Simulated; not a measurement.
System: LaPd₃, space group Pm-3m (No. 221) (cell built by us, not taken from a database).

Starting cell:
```
CELL_PARAMETERS angstrom
4.14286 0.00000 0.00000
0.00000 4.14286 0.00000
0.00000 0.00000 4.14286
ATOMIC_POSITIONS crystal
La 0.00000 0.00000 0.00000
Pd 0.00000 0.50000 0.50000
Pd 0.50000 0.50000 0.00000
Pd 0.50000 0.00000 0.50000
```

One of the inputs:
```
crystal:
  lattice:
    - [4.1428634093, 0.0, 0.0]
    - [0.0, 4.1428634093, 0.0]
    - [0.0, 0.0, 4.1428634093]
  atoms:
    - { symbol: La, position: [0.0, 0.0, 0.0] }
    - { symbol: Pd, position: [0.0, 0.5, 0.5] }
    - { symbol: Pd, position: [0.5, 0.5, 0.0] }
    - { symbol: Pd, position: [0.5, 0.0, 0.5] }
basis:
  ecutwfc: 420
  ecutrho_ratio: 4
kpoints:
  mp_grid: { grid: [6, 6, 6] }
hamiltonian:
  xc: revpbe
  dispersion: d3bj
scf:
  occupations: { method: gaussian, width: 0.05 }
output:
  forces: true
  stress: true
  eigenvalues: true
```

Run as:
```bash
dft run input.yaml --threads 4 --pin off --max-ram 6144MiB --backend cpu --events-out ev --progress --plain --runs-dir out
```

How it was computed, with an electronic-structure code: plane-wave density functional theory, PAW datasets, Gaussian smearing 0.05 eV: equation of state, the given zero-pressure cell scaled in volume with shape and atoms relaxed (as far as symmetry leaves them free). Level: revPBE with D3(BJ), no spin polarisation. The state reached is without moments.

exact exchange fraction 0; fraction rule fixed; exchange screening 0 1/Å; wave cutoff 420 eV; k mesh 6×6×6.

V(given) is 17.78 Å³/atom.

What does the calculation give for the energy above the given cell and pressure against V/V(given)? The V/V(given) takes the values 0.96, 0.98, 1.00, 1.02, 1.04.

The energy above the given cell is 12.50 meV/atom at V/V(given) 0.96 and 10.25 meV/atom at 1.04; the lowest computed point is at V/V(given) 1.00 (0.00 meV/atom). The pressure falls from 5.80 GPa at V/V(given) 0.96 to −4.53 GPa at 1.04, and changes sign near 1.00. The bulk modulus is 127 GPa. The bulk modulus pressure slope is 4.87.

| V/V(given) | energy above the given cell (meV/atom) | pressure (GPa) |
| --- | --- | --- |
| 0.96 | 12.50 | 5.80 |
| 0.98 | 3.06 | 2.74 |
| 1.00 | 0.00 | 0.03 |
| 1.02 | 2.60 | −2.38 |
| 1.04 | 10.25 | −4.53 |

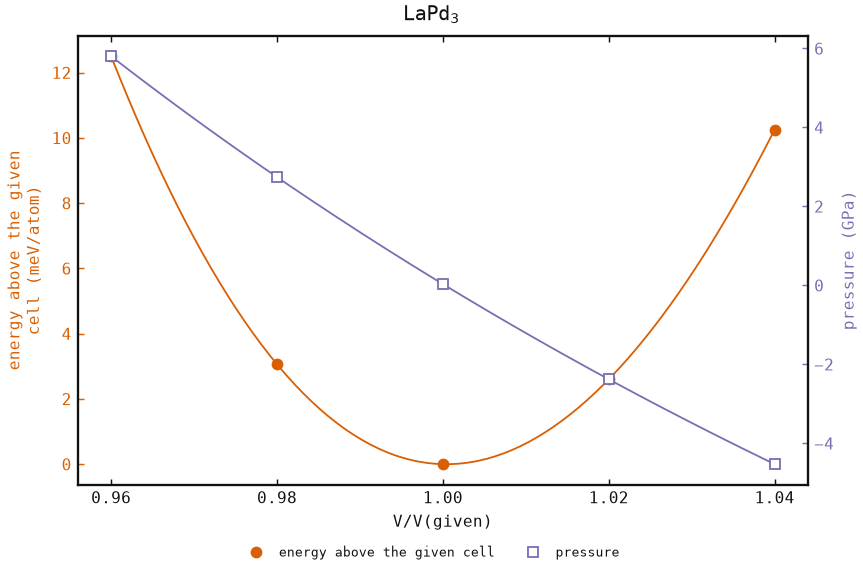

Limits of the calculation: no spin-orbit coupling, which matters for these elements.

Run times: 5 of the runs behind this (inputs of 4 atoms) needed 1 to 1.1 s of wall time each (median 1 s), on 4 threads of Arm Neoverse V1. The hosts were shared, so the times are rough. The program was a development build.
